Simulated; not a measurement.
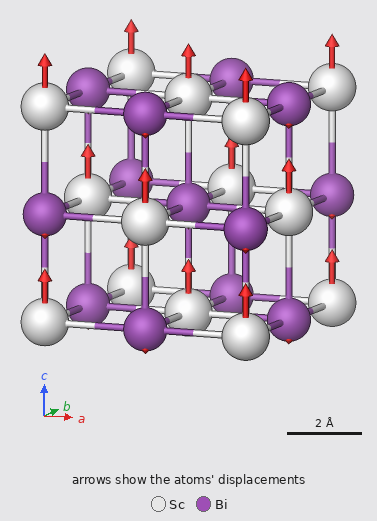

One vibrational mode of solid ScBi (a generated structure) at a fixed volume at the zone centre. Displacements are drawn as red arrows; their common scale and sign are arbitrary. Style: ball-and-stick. Shown: the conventional cell (4 times the calculation's cell), slightly off an axis. Lengths and directions refer to the drawn axes.

Computed with DFT LDA, scalar-relativistic, plane waves, PAW. Settings: plane-wave cutoff 420 eV; k-point mesh 12 × 12 × 12; occupations fermi dirac; smearing width 0.15 eV; no spin polarisation.

The frequencies depend somewhat on the k-mesh and the smearing.

Q: What mode is this, and where does it lie in the spectrum?

A: This is the T₁u mode (triply degenerate; one member of the set is drawn) at 22.7 meV, the only optical level, infrared-active by symmetry. The Sc sublattice moves against the Bi sublattice, along c; the kinetic energy is shared as Sc 82 %, Bi 18 %. The crystal is a metal, so free carriers screen the infrared response.

Timing: the LDA phonon run behind this took 91 s on one thread of Arm Neoverse N1, with a peak memory of 0.79 GiB. Command: `dft run input.yaml --threads 1 --pin off --max-ram 1228MiB --backend cpu --events-out ev --progress --plain --runs-dir out`. The host was shared with other jobs. The program was a development build.
